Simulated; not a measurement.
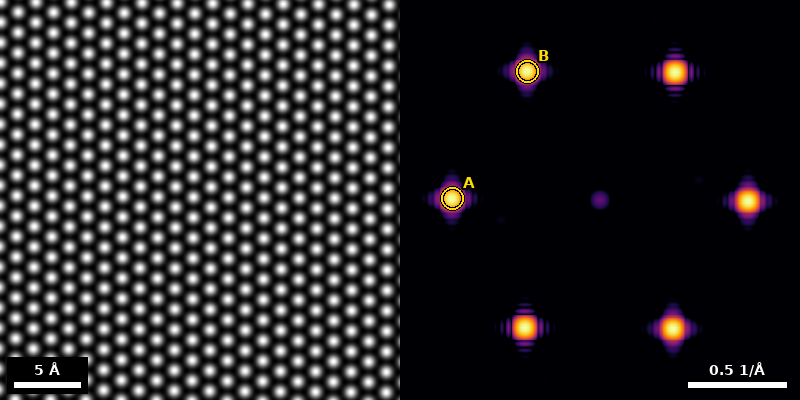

HAADF-like image of Ru (Fm-3m, No. 225) along [111]. Simulated incoherent Z contrast: every atom adds Z^1.7 spread by a probe of 0.83 Å full width; channelling and multiple scattering are left out. The probe carries 25 % of its weight in a tail 2.5 times as wide. Structure: the end point of a relaxation with DFT, LDA (PW92), plane waves (420 eV) with PAW, scalar-relativistic; the starting structure was generated, so it need not be a known form of this composition.

The right panel is the modulus of the image's Fourier transform on a logarithmic scale.

a = 3.747 Å, b = 3.747 Å, c = 3.747 Å, α = 90.00°, β = 90.00°, γ = 90.00°

Index the marked spots and give their plane spacings (the zone axis points at the viewer; indices equivalent by symmetry, or all signs reversed, are as good).

A: (-2 0 2), d = 1.32 Å; B: (-2 2 0), d = 1.32 Å. A and B enclose 60°, and every spot obeys the zone law hu + kv + lw = 0 for [111].

The run behind this took 2.2 s on 2 threads of Arm Neoverse V2. The host was shared with other jobs. The program was a development build.
